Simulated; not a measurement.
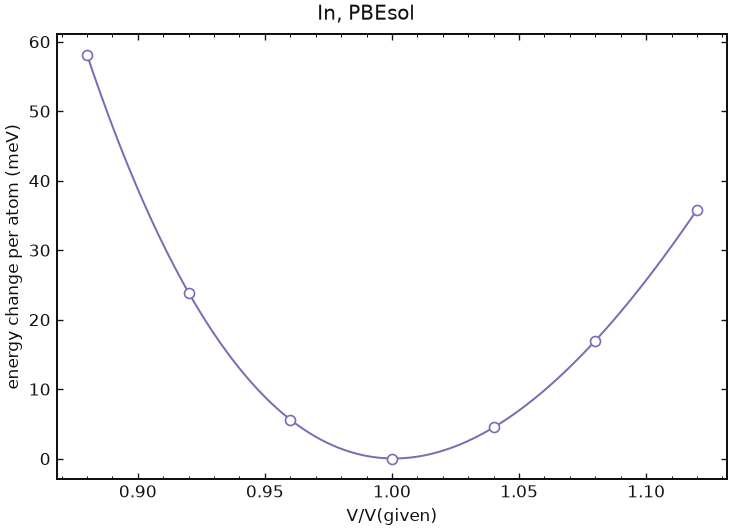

The plot gives the computed energy change per atom against V/V(given) for In, space group Fd-3m (No. 227).

The given structure:
```
In
1.0
     0.00000    3.28019    3.28019
     3.28019    0.00000    3.28019
     3.28019    3.28019    0.00000
In
2
Direct
  0.12500 0.12500 0.12500
  0.87500 0.87500 0.87500
```

Computed with an electronic-structure code: plane-wave DFT, scalar-relativistic PAW made under PBE with cores redone for the functional, no dispersion; the given relaxed cell is scaled uniformly, energy at zero smearing counts from the unscaled cell, pressure at the given Fermi-Dirac smearing is positive in compression. Level: PBEsol, no spin polarisation.

wave cutoff 420 eV; smearing width 0.1 eV; k mesh 9×9×9.

V(given) is 35.29 Å³/atom.

This calculation gives: equilibrium volume 35.32 Å³/atom and bulk modulus 28.3 GPa.

Now the level changes from PBEsol to LDA, each curve being scaled from that level's own relaxed cell. The second calculation uses k mesh 10×10×10. Predict the effect.

The equilibrium volume falls from 35.32 to 33.75 Å³/atom (−4.4 %) and the bulk modulus rises from 28.3 to 31.9 GPa (+13 %).

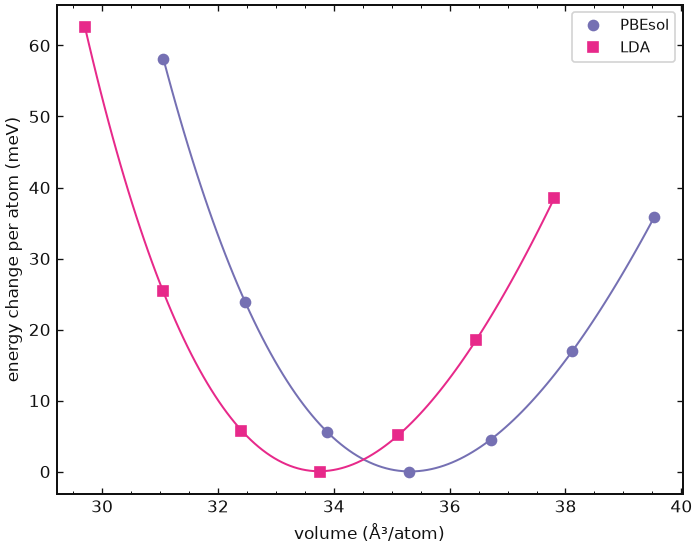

The two results together.

V0 and the bulk modulus come from third-order Birch–Murnaghan fits.

Timing: 14 timed runs behind this (inputs of 2 atoms) needed 0.97 to 1.9 s of wall time each (median 1.3 s), on 2 threads of Arm Neoverse V2 (where recorded). Some hosts were shared with other jobs. The program was a development build.
